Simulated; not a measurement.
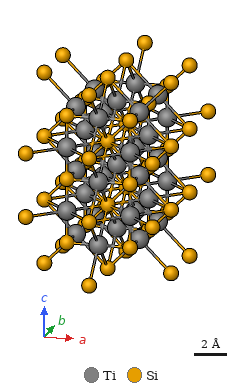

Starting structure of a crystal of Ti$_{3}$Si$_{2}$ (a generated structure, set up in Pm-3m) (coarse preliminary run). A ball-and-stick model of the cell of the calculation, repeated 1 × 2 × 2 with one cell outlined, seen slightly off an axis.

Computed with an electronic-structure code, DFT PBE, scalar-relativistic, plane waves, PAW.

The input:
```yaml
crystal:
  lattice:
    - [4.21430392, 0.0, 0.0]
    - [0.0, 4.21430392, 0.0]
    - [0.0, 0.0, 4.21430392]
  atoms:
    - { symbol: Ti, position: [0.5, 0.0, 0.0] }
    - { symbol: Ti, position: [0.0, 0.5, 0.0] }
    - { symbol: Ti, position: [0.0, 0.0, 0.5] }
    - { symbol: Si, position: [0.0, 0.0, 0.0] }
    - { symbol: Si, position: [0.5, 0.5, 0.5] }
basis:
  ecutwfc: 420
kpoints:
  mp_grid: { grid: [4, 4, 4] }
hamiltonian:
  xc: pbe
scf:
  occupations: { method: gaussian, width: 0.1 }
  lower_state_search: "off"
output:
  forces: true
  stress: true
  eigenvalues: true
relax:
  adjacent_minimum: "off"
  f_tol: 0.04
  max_steps: 70
  cell: { stress_tol: 0.4 }
```

Launched with:
```bash
dft run input.yaml --threads 1 --pin off --max-ram 2560MiB --backend cpu --events-out ev --progress --plain --runs-dir out
```

### What does the optimiser find from here?

No atom moves by more than 0.005 Å relative to the cell. Cell: a = b = c 4.214 → 4.551 Å (+8.0 %). Volume +25.9 %. Among the contacts that change: Ti1–Ti2 2.980 → 3.218 Å, Ti1–Si5 2.980 → 3.218 Å, Ti1–Si4 2.107 → 2.276 Å. The space group stays Pm-3m (No. 221). After 4 accepted moves (6 points after the start) the energy has fallen by 337 meV per atom. All forces vanish by symmetry, so only the cell relaxes. The pressure goes from 33.50 to 0.05 GPa. At 2 points the geometry stayed and the basis and grid were re-selected for the new cell (energy shift of 3.2 meV per atom at most each time).

Final geometry:

```
Ti Si
1.0
     4.55104    0.00000    0.00000
     0.00000    4.55104    0.00000
     0.00000    0.00000    4.55104
Ti Si
3 2
Direct
  0.50000 0.00000 0.00000
  0.00000 0.50000 0.00000
  0.00000 0.00000 0.50000
  0.00000 0.00000 0.00000
  0.50000 0.50000 0.50000
```

After the run, drawn alike:

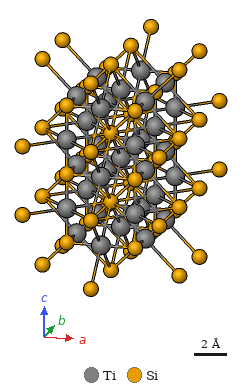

Limits of the set-up: the k-point mesh may be coarse for a cell with partly filled bands.

Run time: the PBE cell relaxation behind this (5 atoms in its input) took 43 s (wall time) on one thread of Intel Xeon at 2.5 GHz (Skylake/Cascade Lake), with a peak memory of 0.38 GiB. The host was shared, and the program was a development build.
